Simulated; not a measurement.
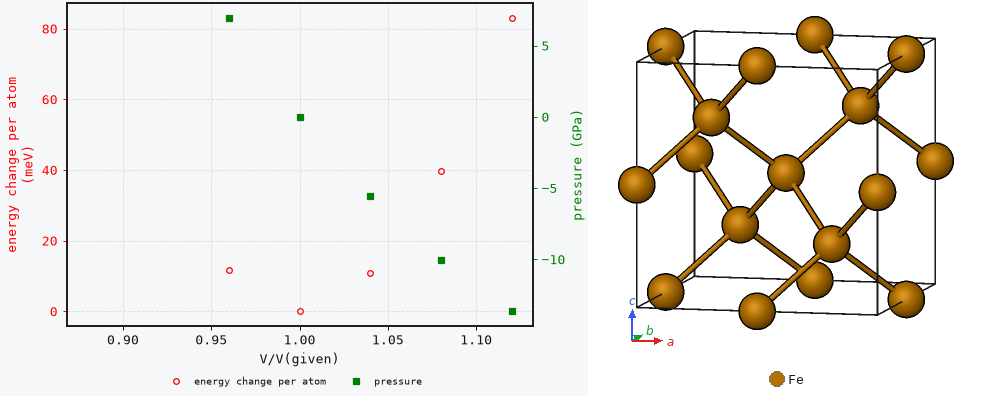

The figure shows the energy change per atom and pressure against V/V(given) for Fe, space group Fd-3m (No. 227). The conventional cell is drawn beside the plot.

Cell as given: a = 3.446 Å, b = 3.446 Å, c = 3.446 Å, α = 60.00°, β = 60.00°, γ = 60.00°; 2 atoms.

Method: plane-wave DFT, scalar-relativistic PAW made under PBE with cores redone for the functional, no dispersion; the given relaxed cell is scaled uniformly, energy at zero smearing counts from the unscaled cell, pressure at the given Fermi-Dirac smearing is positive in compression. Level: PBE, spin-polarised. The state reached is without moments.

```json
{"setting": "wave cutoff", "value": "420 eV"}
{"setting": "smearing width", "value": "0.05 eV"}
{"setting": "k mesh", "value": "13×13×13"}
```

V(given) is 14.47 Å³/atom.

The points at V/V(given) 0.88 and 0.92 are left out of the plot. What values does the calculation give there?

```tsv
V/V(given)	energy change per atom (meV)	pressure (GPa)
0.88	126	26.39
0.92	52	15.60
```

Caveats: search for a lower magnetic state is off.

Time and hardware: 7 timed runs behind this (PBE equation of state; inputs of 2 atoms) took 29 to 60 s of wall time each (median 43 s), on one thread of Intel Xeon Platinum 8259CL (Skylake/Cascade Lake). The hosts were shared, so the times are rough. The program was a development build.
